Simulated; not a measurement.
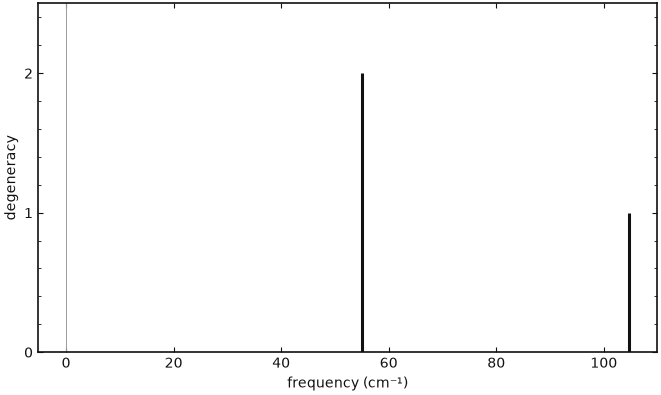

The figure shows the zone-centre optical phonon frequencies (the three acoustic modes are left out) for CdHg, space group P4/mmm (No. 123) (cell built by us, not taken from a database).

Structure:
```xyz
2
Lattice="3.1720 0.0000 0.0000 0.0000 3.1720 0.0000 0.0000 0.0000 4.3057" Properties=species:S:1:pos:R:3 pbc="T T T"
Cd    1.5860    1.5860    2.1528
Hg    0.0000    0.0000    0.0000
```

Method: harmonic phonon frequencies at the zone centre with atoms at rest in the given cell, without the long-range term of polar modes, the three translations left out, imaginary frequencies are negative; plane waves with PAW datasets, Γ-centred k mesh. Level: PBEsol, no spin polarisation.

- wave cutoff: 420 eV
- k mesh: 14×14×10
- occupations: Fermi–Dirac
- smearing width: 0.15 eV
- pressure: 0 GPa
- phonon method: linear response

**What do the frequencies say about stability?**

No frequency is imaginary, so the structure is stable to these displacements (zone-boundary modes weren't tested here).

**What is the highest frequency?**

The highest mode lies at 104.7 cm⁻¹.

Caveats: metal sensitive to the k mesh.

The computed values:

```csv
frequency (cm⁻¹)
55.1
55.1
104.7
```

Cost: the PBEsol phonon run behind this needed 2 min of wall time on one thread (processor not recorded). The program was a development build.
